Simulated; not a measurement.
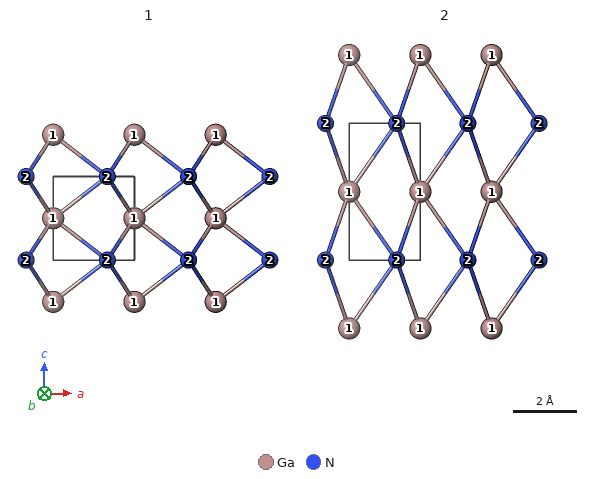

Two geometries of solid GaN (a generated structure, set up in P-6m2) (coarse preliminary run), drawn at one scale. One is the start of a relaxation, the other its converged end. Style: ball-and-stick. Shown: the cell of the calculation, repeated 2 × 1 × 1 with one cell outlined, along the b axis.

The calculation used DFT PBE, scalar-relativistic, plane waves, PAW. (plane-wave cutoff 420 eV; k-point mesh 6 × 6 × 4; occupations gaussian; smearing width 0.1 eV; no spin polarisation; cell and atoms relaxed; force threshold 0.04 eV/Å; at most 70 steps)

> Which one is relaxed?

Structure 1 is the relaxed one. The atoms keep their places relative to the cell (all moves are under 0.005 Å). The drawn cell changes as follows: a = b 2.632 → 3.003 Å (+14.1 %), c 4.376 → 2.675 Å (−38.9 %); the volume changes by −20.4 %. Near-neighbour distances that change, for instance: Ga1–N2 2.664 → 2.189 Å. The space group stays P-6m2 (No. 187). After 12 accepted moves (15 points after the start) the energy has fallen by 3.077 eV per cell of the calculation. All forces vanish by symmetry, so only the cell relaxes. The pressure goes from −8.47 to 0.06 GPa. The line search rejected the trial step at point 9 of the run, counted from 0. At 2 points the geometry stayed and the basis and grid were re-selected for the new cell (energy shift of 33.5 meV per cell of the calculation at most each time).

Limits of the set-up: the k-point mesh may be coarse for a cell with partly filled bands.

Timing: the PBE cell relaxation behind this (2 atoms in its input) needed 26 s of wall time on one thread of Intel Xeon Platinum 8488C (Sapphire Rapids), with a peak memory of 0.35 GiB. The command was `dft run input.yaml --threads 1 --pin off --max-ram 2048MiB --backend cpu --events-out ev --progress --plain --runs-dir out`. The host was shared, and the program was a development build.
